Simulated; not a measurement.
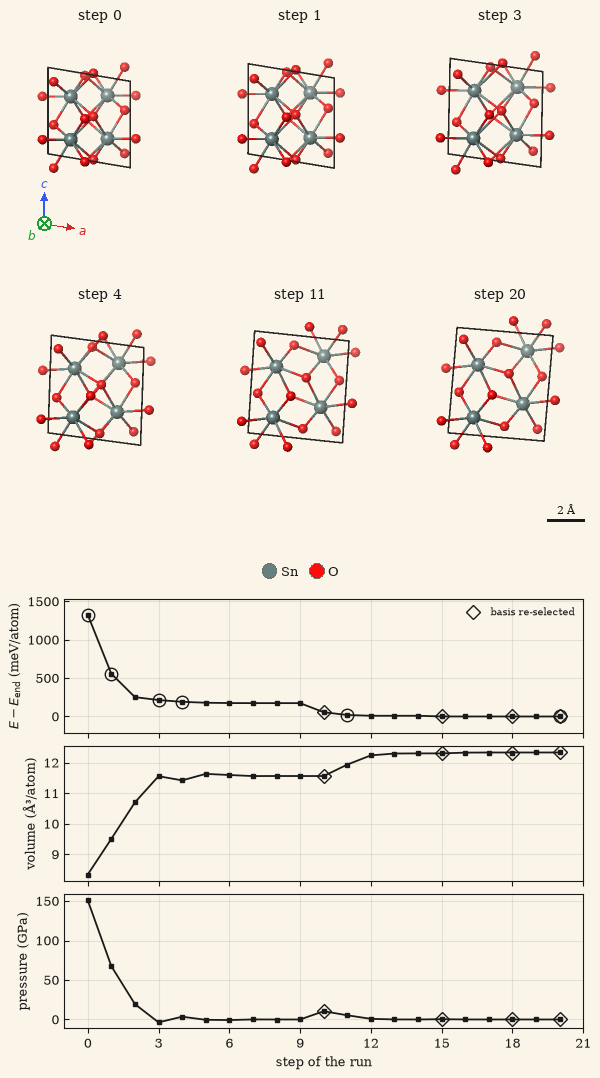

Frames of a relaxation of a crystal of SnO2 (built on the monoclinic host type), marked on the history of the run. A ball-and-stick model of the cell of the calculation, seen along the b axis.

The calculation used an electronic-structure code, DFT, PBE, plane waves, PAW. Set-up: plane-wave cutoff 420 eV; k-point mesh 6 × 6 × 6; occupations fermi dirac; smearing width 0.02 eV; no spin polarisation; cell and atoms relaxed; force threshold 0.005 eV/Å.

Question: Describe the path.

Answer: After 16 accepted moves (20 points after the start) the energy has fallen by 1326 meV per atom. Largest force component: 2 eV/Å at the start, 0.00018 eV/Å at the end. The pressure goes from 150.93 to 0.00 GPa. The SCF was repeated 4 times at an unchanged geometry on a basis and grid sized afresh for the cell, which shifted the energy by 119 meV per atom at most. The largest moves relative to the cell, 0.53 Å, are those of O atoms. By element the largest moves are O 0.53 Å, Sn 0.35 Å. Cell: a 4.594 → 5.305 Å (+15.5 %), b 4.645 → 4.790 Å (+3.1 %), c 4.758 → 5.824 Å (+22.4 %), β 99.6° → 90.0°. Volume +47.8 %. Near-neighbour distances that change, for instance: O–Sn 2.018 → 3.365 Å, O–Sn 1.843 → 2.088 Å, O–Sn 1.831 → 2.064 Å, O–Sn 1.917 → 2.135 Å. Near contacts open: O–Sn (2.02 → 3.37 Å). Among the angles between lasting bonds that change: O–Sn–O 115.7° → 93.8°, Sn–O–Sn 106.0° → 126.5°, Sn–O–Sn 145.7° → 126.5°. The space group (tolerance 0.01 Å) goes from P2_1/c (No. 14) to Pbcn (No. 60). Energy changes below include the shifts from bases selected anew. From step 0 to 1: volume +14.0 %, energy −769 meV per atom. From step 1 to 3: O atoms move most (0.10 Å), volume +21.5 %, energy −342 meV per atom. From step 3 to 4: O atoms move most (0.22 Å), volume −1.2 %, energy −23.2 meV per atom. From step 4 to 11: O atoms move most (0.23 Å), volume +4.5 %, energy −172 meV per atom. From step 11 to 20: Sn and O atoms move most (0.06 Å), volume +3.3 %, energy −19.6 meV per atom.

| step | E − E(0), meV/atom | largest force component, eV/Å | pressure, GPa | volume, Å³/atom | note |
| --- | --- | --- | --- | --- | --- |
| 0 | 0.00 | 2.0483 | 150.93 | 8.344 |  |
| 1 | -769.49 | 0.7985 | 67.46 | 9.512 |  |
| 2 | -1073.41 | 0.4165 | 19.42 | 10.704 |  |
| 3 | -1111.65 | 0.4360 | -3.65 | 11.558 |  |
| 4 | -1134.81 | 0.3517 | 3.52 | 11.422 |  |
| 5 | -1146.47 | 0.6212 | -0.42 | 11.634 |  |
| 6 | -1150.96 | 0.2184 | -0.73 | 11.597 |  |
| 7 | -1151.70 | 0.0067 | 0.06 | 11.563 |  |
| 8 | -1151.70 | 0.0028 | -0.03 | 11.565 |  |
| 9 | -1151.70 | 0.0003 | 0.00 | 11.564 |  |
| 10 | -1270.51 | 0.0669 | 10.47 | 11.564 | same geometry, new basis |
| 11 | -1306.46 | 0.0270 | 5.30 | 11.938 |  |
| 12 | -1316.53 | 0.1211 | 0.84 | 12.240 |  |
| 13 | -1316.72 | 0.0088 | 0.06 | 12.300 |  |
| 14 | -1316.68 | 0.0032 | 0.00 | 12.304 |  |
| 15 | -1325.48 | 0.0093 | 0.37 | 12.304 | same geometry, new basis |
| 16 | -1325.92 | 0.0043 | 0.04 | 12.330 |  |
| 17 | -1325.91 | 0.0022 | 0.00 | 12.333 |  |
| 18 | -1326.10 | 0.0023 | 0.01 | 12.333 | same geometry, new basis |
| 19 | -1326.10 | 0.0002 | 0.00 | 12.334 |  |
| 20 | -1326.10 | 0.0002 | 0.00 | 12.334 | same geometry, new basis |

Time and hardware: the PBE relaxation behind this (12 atoms in its input) took 4.5 min of wall time on one NVIDIA H100 GPU, with 2 threads of AMD EPYC 7R13 (Zen 3). The machine was shared, so the time is rough. The program was a development build.
